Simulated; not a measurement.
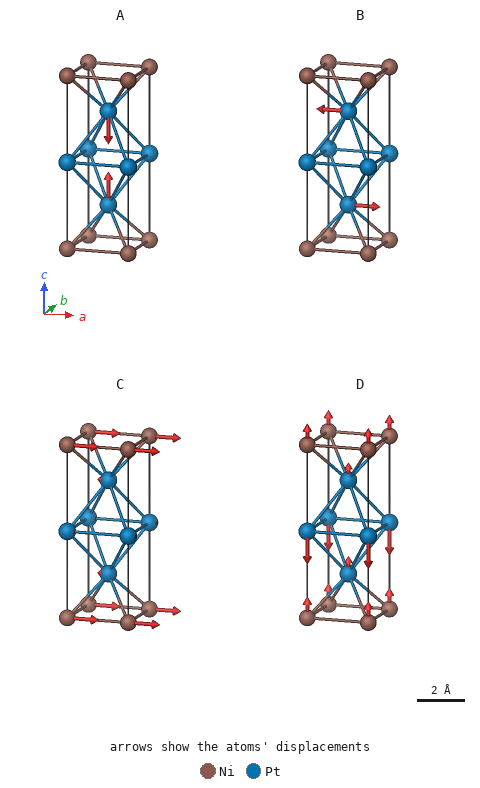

Four optical modes of solid NiPt₃ (a generated structure) at the zone centre, in no order (one member of each degenerate set). The red arrows give the relative displacements of the atoms. Style: ball-and-stick. Shown: the cell of the calculation, slightly off an axis.

Computed with an electronic-structure code, DFT PBE, scalar-relativistic, plane waves, PAW. Set-up: plane-wave cutoff 420 eV; k-point mesh 16 × 16 × 6; occupations gaussian; smearing width 0.2 eV; collinear spin.

The frequencies depend somewhat on the k-mesh and the smearing.

### Rank the modes by frequency, softest first.

B (77 cm⁻¹), A (128 cm⁻¹), D (152 cm⁻¹), C (175 cm⁻¹). B, E_g: The Ni and Pt (1b) atoms stay at rest; all motion is along a; atoms of one kind move against one another, with no net shift of their sublattice. A, A₁g: The Ni and Pt (1b) atoms stay at rest; all motion is along c; atoms of one kind move against one another, with no net shift of their sublattice. D, A₂u: The Pt (1b) sublattice moves against the Ni and Pt (2h) sublattices, along c; the kinetic energy is shared as Pt 93 %, Ni 7 %. C, E_u: The Ni and Pt (1b) sublattices move against the Pt (2h) sublattice, along a; the kinetic energy is shared as Ni 82 %, Pt 18 %. The crystal is metallic in this run.

The PBE phonon run behind this took 18 min of wall time on one thread of AMD EPYC 9R45 (Zen 5), with a peak memory of 2 GiB. The command was `dft run input.yaml --threads 1 --pin off --max-ram 2560MiB --backend cpu --events-out ev --progress --plain --runs-dir out`. The host was shared, so the time is rough. The program was a development build.
